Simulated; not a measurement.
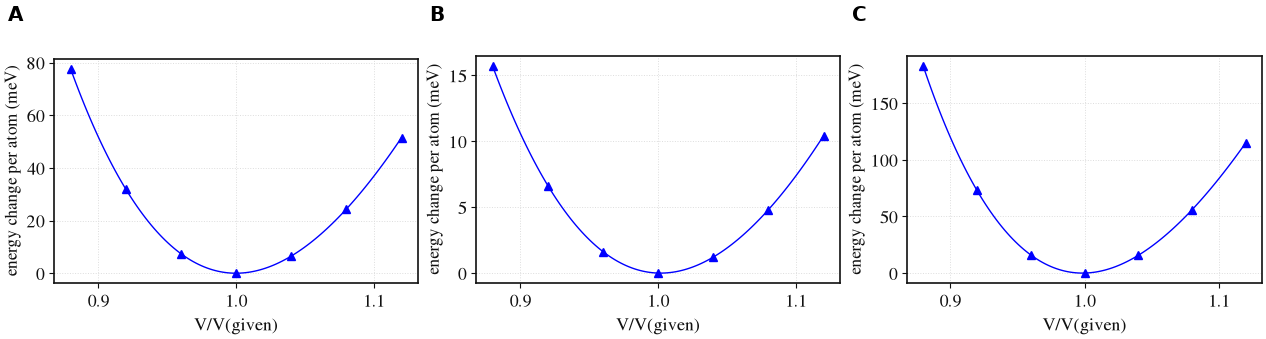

Each panel shows the energy change per atom against V/V(given) for one of these solids: Li, P6/mmm (No. 191), 19.0 Å³/atom; Pd, P6_3/mmc (No. 194), 14.2 Å³/atom; Se, Fd-3m (No. 227), 29.3 Å³/atom.

Calculation: plane-wave DFT, scalar-relativistic PAW made under PBE with cores redone for the functional, no dispersion; the given relaxed cell is scaled uniformly, energy at zero smearing counts from the unscaled cell, pressure at the given Fermi-Dirac smearing is positive in compression. Level: LDA, no spin polarisation.

Q: Which panel belongs to which solid?

A: A is Se (energy change per atom from 0.00 meV to 77.57 meV, V0 29.33 Å³/atom, B0 47.4 GPa); B is Li (energy change per atom from 0.00 meV to 15.70 meV, V0 19 Å³/atom, B0 14.9 GPa); C is Pd (energy change per atom from 0 meV to 183 meV, V0 14.21 Å³/atom, B0 224 GPa).

Run times: 21 timed runs behind this (inputs of 2 to 3 atoms) took 0.91 to 1.8 s of wall time each (median 1.3 s), on 2 threads of various Arm Neoverse and Intel Xeon processors. The hosts were shared, and the program was a development build.
